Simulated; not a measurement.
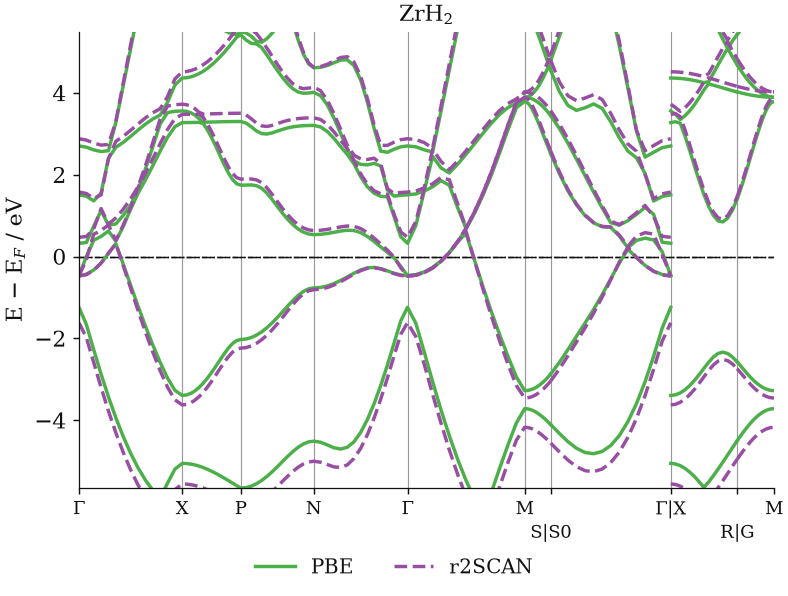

Band structures of ZrH₂, space group I4/mmm (No. 139), 3 atoms in the cell, by two methods on the same cell. Each is counted from its own Fermi level.

**What changes from one method to the other?**

Both give a metal. The 3 bands that come within 1 eV of the Fermi level differ by 0.12 eV on average and by 0.23 eV at most (between Γ and X).

Settings. PBE: DFT PBE, scalar-relativistic, plane waves, PAW, no spin polarisation, 18×18×18 k mesh, 420 eV cutoff. r2SCAN: DFT r2SCAN, scalar-relativistic, plane waves, PAW, no spin polarisation, 18×18×18 k mesh, 500 eV cutoff.

The structure is an invented one, so it need not be a known or stable phase.

Of two timed runs behind this (inputs of 3 atoms), the shorter took 50 s of wall time and the longer 68 s, on one thread of Intel Xeon Platinum 8259CL (Skylake/Cascade Lake). The hosts were shared, and the program was a development build.
